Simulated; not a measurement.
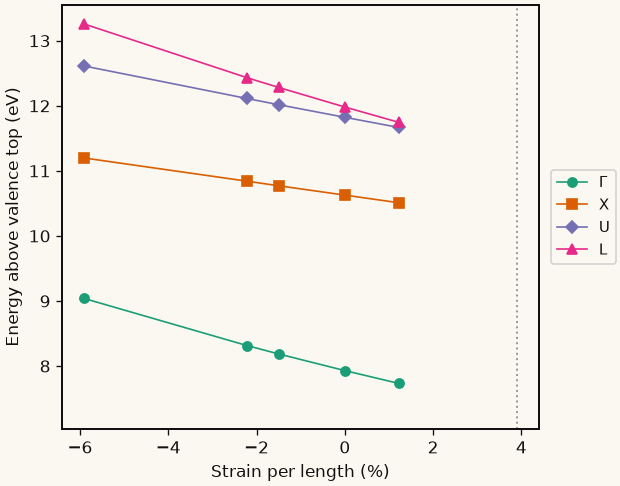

Lowest conduction level at each named k point, counted from the valence-band top at Γ. The names follow the standardised cell of this lattice; in reduced coordinates of the cell that was run, X is (−0.5, −0.5, 0), U is (−0.375, −0.375, 0.25) and L is (0, 0, 0.5). One run is left out (dotted line).

System: zincblende LiF, space group F-43m, 2 atoms in the primitive cell, relaxed with r2SCAN; unstrained, cubic a = 4.289 Å. All lengths are scaled by the strain listed; symmetry fixes the atoms. Points keep the names and reduced coordinates of the unstrained primitive cell. PBE, built-in PAW set, no spin polarisation, no spin-orbit coupling, 10×10×10 k mesh, 420 eV cutoff, Fermi-Dirac smearing of 0.02 eV.

| strain | Γ (eV) | X (eV) | U (eV) | L (eV) |
| --- | --- | --- | --- | --- |
| −5.91 % | 9.04 | 11.20 | 12.61 | 13.26 |
| −2.22 % | 8.32 | 10.84 | 12.11 | 12.43 |
| −1.5 % | 8.19 | 10.77 | 12.02 | 12.28 |
| 0 % | 7.93 | 10.63 | 11.82 | 11.98 |
| +1.22 % | 7.73 | 10.51 | 11.67 | 11.75 |

What does the missing run, at +3.9 %, give?

Answer. Fits through the other points give 7.34 eV at Γ (a parabola), 10.25 eV at X (a straight line), 11.31 eV at U (a straight line) and 11.27 eV at L (a parabola). The run itself gives 7.33, 10.25, 11.33 and 11.26 eV, within 0.02 eV of the estimates.

How fast do the levels move with strain?

Answer. Straight lines through the points have slopes of −174 at Γ, −96 at X, −131 at U and −204 at L (meV for each 1 % of strain). The points bend away from straight lines by up to 0.05 eV, so these are means over the range.

Which of these conduction levels is lowest, and does that change?

Answer. The lowest is the one at Γ, over the whole range, so among these points the gap stays direct.

LDA, GGA and most meta-GGA functionals understate gaps. The usual form of LiF is rocksalt.

Time and hardware: 6 timed runs behind this (PBE single point; inputs of 2 atoms) took 0.49 to 2.7 s of wall time each (median 1.3 s), on 2 to 4 threads (processor not recorded). Launch command of the longest: `dft run input.yaml --threads 4 --pin off --max-ram 3686MiB --backend cpu --events-out ev --progress --plain --runs-dir out`. The program was a development build.
